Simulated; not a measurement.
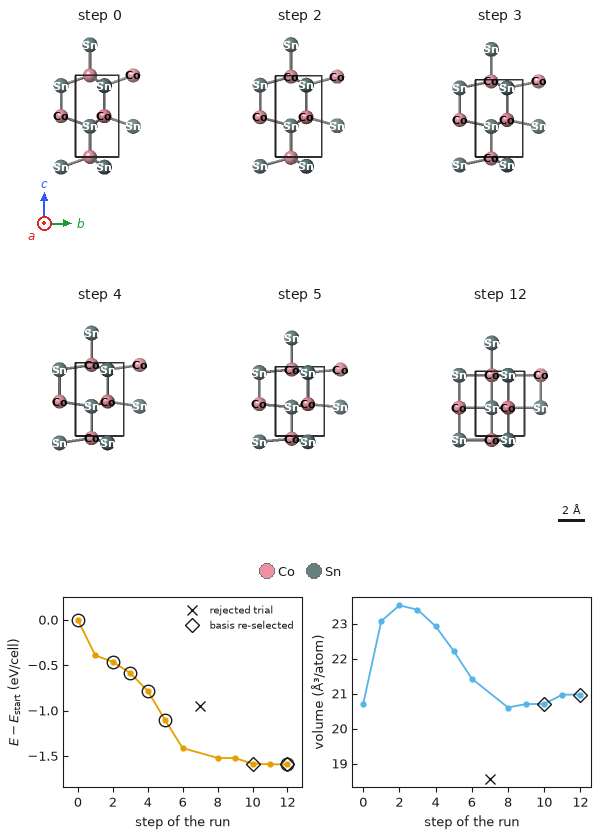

Frames of a relaxation of solid CoSn (a generated structure, set up in P6_3mc) (coarse preliminary run), marked on the history of the run. A ball-and-stick model of the cell of the calculation, seen along the a axis.

Computed with DFT PBE, scalar-relativistic, plane waves, PAW.

Input
```yaml
crystal:
  lattice:
    - [3.88349254, 0.0, 0.0]
    - [-1.94174627, 3.36320319, 0.0]
    - [0.0, 0.0, 6.33790324]
  atoms:
    - { symbol: Co, position: [0.66666667, 0.33333333, 0.0], spin: 3.0 }
    - { symbol: Co, position: [0.33333333, 0.66666667, 0.5], spin: 3.0 }
    - { symbol: Sn, position: [0.66666667, 0.33333333, 0.375] }
    - { symbol: Sn, position: [0.33333333, 0.66666667, 0.875] }
basis:
  ecutwfc: 420
kpoints:
  mp_grid: { grid: [6, 6, 4] }
hamiltonian:
  xc: pbe
scf:
  occupations: { method: gaussian, width: 0.1 }
  lower_state_search: "off"
output:
  forces: true
  stress: true
  eigenvalues: true
  populations: true
magnetization:
  spin_polarized: true
relax:
  adjacent_minimum: "off"
  f_tol: 0.04
  max_steps: 70
  cell: { stress_tol: 0.4 }
```

Run as
```bash
dft run input.yaml --threads 1 --pin off --max-ram 2560MiB --backend cpu --events-out ev --progress --plain --runs-dir out
```

What happens along the run?

The largest moves relative to the cell, 0.31 Å, are those of Co1, Co2, Sn3 and Sn4. Sn4 goes along +c. By element the largest moves are Sn 0.31 Å, Co 0.31 Å. The volume changes by +1.3 %, with a = b 3.883 → 4.389 Å (+13.0 %), c 6.338 → 5.029 Å (−20.7 %). Near-neighbour distances that change, for instance: Co1–Sn3 3.961 → 2.514 Å, Co1–Sn4 2.378 → 2.534 Å, Co1–Sn3 (another image) 2.377 → 2.514 Å. New near contacts form: Co1–Sn3 (3.96 → 2.51 Å), Co2–Sn4 (3.96 → 2.51 Å). Bond angles that change, for instance: Sn3–Co1–Sn4 109.5° → 90.0°, Co1–Sn3–Co2 109.5° → 90.0°, Co2–Sn3–Co2 109.5° → 120.0°. The space group (tolerance 0.01 Å) goes from P6_3mc (No. 186) to P6_3/mmc (No. 194). Over 9 accepted moves (12 points after the start) the energy falls by 1.592 eV per cell of the calculation. Largest force component: 0.19 eV/Å at the start, 0.00017 eV/Å at the end. Pressure: 12.09 GPa at the start and 0.27 GPa at the end. The line search rejected the trial step at point 7 of the run, counted from 0. The SCF was repeated twice at an unchanged geometry on a basis and grid sized afresh for the cell, which shifted the energy by 59.8 meV per cell of the calculation at most. The program noted that the starting moments weren't kept. The run may lie on a higher electronic state than the lowest, so the end point isn't shown to be the ground-state structure. Energy changes below include the shifts from bases selected anew. From step 0 to 2: Co and Sn atoms move most (0.06 Å), volume +13.6 %, energy −0.462 eV per cell of the calculation. From step 2 to 3: Co and Sn atoms move most (0.06 Å), volume −0.5 %, energy −0.123 eV per cell of the calculation. From step 3 to 4: Co and Sn atoms move most (0.06 Å), volume −2.0 %, energy −0.197 eV per cell of the calculation. From step 4 to 5: Co and Sn atoms move most (0.06 Å), volume −3.1 %, energy −0.324 eV per cell of the calculation. From step 5 to 12: Co and Sn atoms move most (0.11 Å), volume −5.6 %, energy −0.486 eV per cell of the calculation.

```json
{"step": "0", "E − E(0), meV/atom": "0.00", "largest force component, eV/Å": "0.1853", "pressure, GPa": "12.09", "volume, Å³/atom": "20.695", "note": ""}
{"step": "1", "E − E(0), meV/atom": "-97.88", "largest force component, eV/Å": "0.1533", "pressure, GPa": "1.37", "volume, Å³/atom": "23.071", "note": ""}
{"step": "2", "E − E(0), meV/atom": "-115.61", "largest force component, eV/Å": "0.1459", "pressure, GPa": "-0.72", "volume, Å³/atom": "23.519", "note": ""}
{"step": "3", "E − E(0), meV/atom": "-146.32", "largest force component, eV/Å": "0.2696", "pressure, GPa": "-2.15", "volume, Å³/atom": "23.398", "note": ""}
{"step": "4", "E − E(0), meV/atom": "-195.50", "largest force component, eV/Å": "0.5469", "pressure, GPa": "-3.17", "volume, Å³/atom": "22.926", "note": ""}
{"step": "5", "E − E(0), meV/atom": "-276.40", "largest force component, eV/Å": "0.8552", "pressure, GPa": "-3.75", "volume, Å³/atom": "22.218", "note": ""}
{"step": "6", "E − E(0), meV/atom": "-353.30", "largest force component, eV/Å": "0.7916", "pressure, GPa": "-2.86", "volume, Å³/atom": "21.428", "note": ""}
{"step": "7", "E − E(0), meV/atom": "-236.10", "largest force component, eV/Å": "1.8853", "pressure, GPa": "15.49", "volume, Å³/atom": "18.565", "note": "rejected"}
{"step": "8", "E − E(0), meV/atom": "-380.15", "largest force component, eV/Å": "0.0074", "pressure, GPa": "0.56", "volume, Å³/atom": "20.602", "note": ""}
{"step": "9", "E − E(0), meV/atom": "-380.90", "largest force component, eV/Å": "0.0009", "pressure, GPa": "0.05", "volume, Å³/atom": "20.702", "note": ""}
{"step": "10", "E − E(0), meV/atom": "-395.85", "largest force component, eV/Å": "0.0009", "pressure, GPa": "1.30", "volume, Å³/atom": "20.702", "note": "same geometry, new basis"}
{"step": "11", "E − E(0), meV/atom": "-397.85", "largest force component, eV/Å": "0.0002", "pressure, GPa": "0.28", "volume, Å³/atom": "20.970", "note": ""}
{"step": "12", "E − E(0), meV/atom": "-397.98", "largest force component, eV/Å": "0.0002", "pressure, GPa": "0.27", "volume, Å³/atom": "20.970", "note": "same geometry, new basis"}
```

Run time: the PBE cell relaxation behind this (4 atoms in its input) needed 11 min on one thread of Intel Xeon at 2.5 GHz (Skylake/Cascade Lake), with a peak memory of 0.44 GiB. The host was shared with other jobs. The program was a development build.
